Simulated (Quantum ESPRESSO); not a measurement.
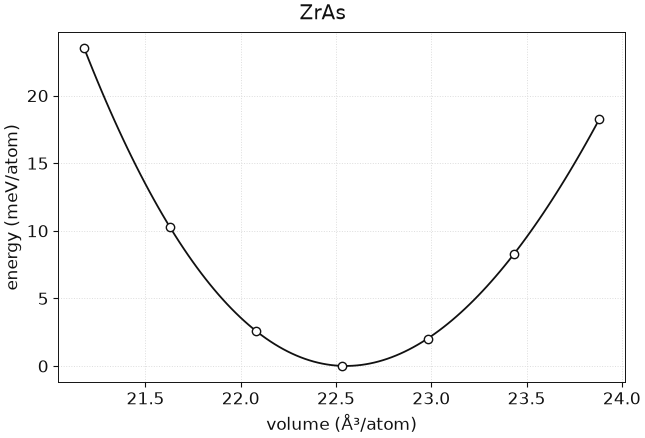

The figure shows the energy against volume for ZrAs, space group P6/mmm (No. 191) (cell built by us, not taken from a database).

Structure:
```
Zr As
1.0
     3.10380    0.00000    0.00000
    -1.55190    2.68797    0.00000
     0.00000    0.00000    5.40108
Zr As
1 1
Direct
  0.00000 0.00000 0.00000
  0.00000 0.00000 0.50000
```

Computed with Quantum ESPRESSO 7.5: plane-wave DFT, no spin polarisation; energies at scaled volumes of the given cell, shape and fractions fixed, counted from the fit's minimum, third-order Birch-Murnaghan fit. Level: PBE.

k mesh 10×10×5; occupations Fermi–Dirac; smearing width 0.05 eV; potentials SSSP 1.3 efficiency PBE; wave cutoff 748.3 eV; density cutoff 5987 eV.

From this curve and the settings, what does the calculation give for the pressure at the same points?

The pressure falls from 5.75 GPa at volume 21.18 Å³/atom to −4.21 GPa at 23.88 Å³/atom, and changes sign near 22.55 Å³/atom.

| volume (Å³/atom) | pressure (GPa) |
| --- | --- |
| 21.18 | 5.75 |
| 21.63 | 3.67 |
| 22.08 | 1.78 |
| 22.53 | 0.06 |
| 22.98 | −1.50 |
| 23.43 | −2.92 |
| 23.88 | −4.21 |

Limits of the calculation: shape and atomic fractions are frozen while scaling, which makes layered, chain and framework solids too stiff.

The PBE equation of state behind this (2 atoms in its input) took 2.6 min (wall time) on one thread of Arm Neoverse V1. The command was `OMP_NUM_THREADS=1 pw.x -in pw.in > pw.out`. The host was shared with other jobs.
